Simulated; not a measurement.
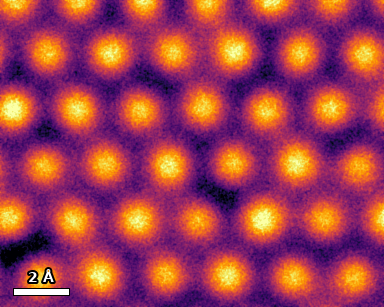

iDPC-like image of Co (I4/mmm, No. 139) along [100]. Simulated as the projected potential of neutral atoms (B = 0.5 Å²) blurred by a 1.25 Å probe, the thin-sample limit of integrated differential phase contrast. The display is stretched by a gamma of 0.8; percentages refer to the linear signal. Shot noise and the speckle of an amorphous layer were added. Atomic positions: coordinates from a relaxation with DFT, r2SCAN, plane waves (500 eV) with PAW, scalar-relativistic; the starting structure was generated, so it need not be a known form of this composition.

What can be read from this image?

Answer. The projected structure repeats with a cell of 2.30 × 2.30 Å, 118°. All columns are alike (Co). The shortest distance between visible columns is 2.30 Å in projection. Along the beam the structure repeats every 2.37 Å (by the cell; the image doesn't show it).

The r2SCAN relaxation behind this (2 atoms in its input) needed 7 min on one thread of Intel Xeon Platinum 8259CL (Skylake/Cascade Lake). The host was shared, so the time is rough. The program was a development build.
